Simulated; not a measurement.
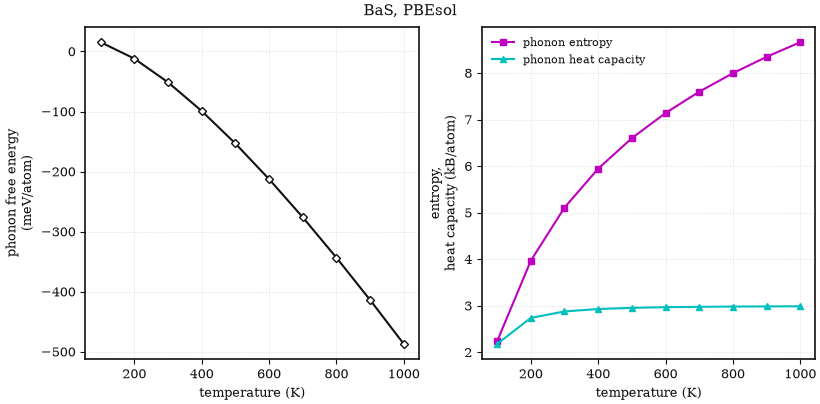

The figure shows the phonon free energy, phonon entropy and phonon heat capacity against temperature for BaS, space group F-43m (No. 216) (cell built by us, not taken from a database).

Cell as given: a = 4.905 Å, b = 4.905 Å, c = 4.905 Å, α = 60.00°, β = 60.00°, γ = 60.00°; 2 atoms.

Computed with an electronic-structure code: plane-wave density functional theory, PAW datasets, Gaussian smearing 0.05 eV: harmonic lattice thermodynamics at fixed volume from displacements in the supercell given; kB is Boltzmann's constant. Level: PBEsol, no spin polarisation.

PAW set soft_2; wave cutoff 420 eV; symmetry use detected; k mesh of unit cell 6×6×6; supercell (2, 2, 2).

**Read off the course of the phonon free energy.**

It falls from 15 meV/atom at temperature 100 K to −487 meV/atom at 1000 K.

**Read off the course of the phonon entropy.**

It rises from 2.235 kB/atom at temperature 100 K to 8.663 kB/atom at 1000 K.

**What does the phonon heat capacity do across the range?**

It rises from 2.178 kB/atom at temperature 100 K to 2.988 kB/atom at 1000 K.

The PBEsol phonon run behind this needed 9.7 s of wall time on 4 threads of AMD EPYC 9R45 (Zen 5), with a peak memory of 1.7 GiB. Launch command: `dft run input.yaml --threads 4 --pin off --max-ram 8192MiB --backend cpu --events-out ev --progress --plain --runs-dir out`. The host was shared, so the time is rough. The program was a development build.
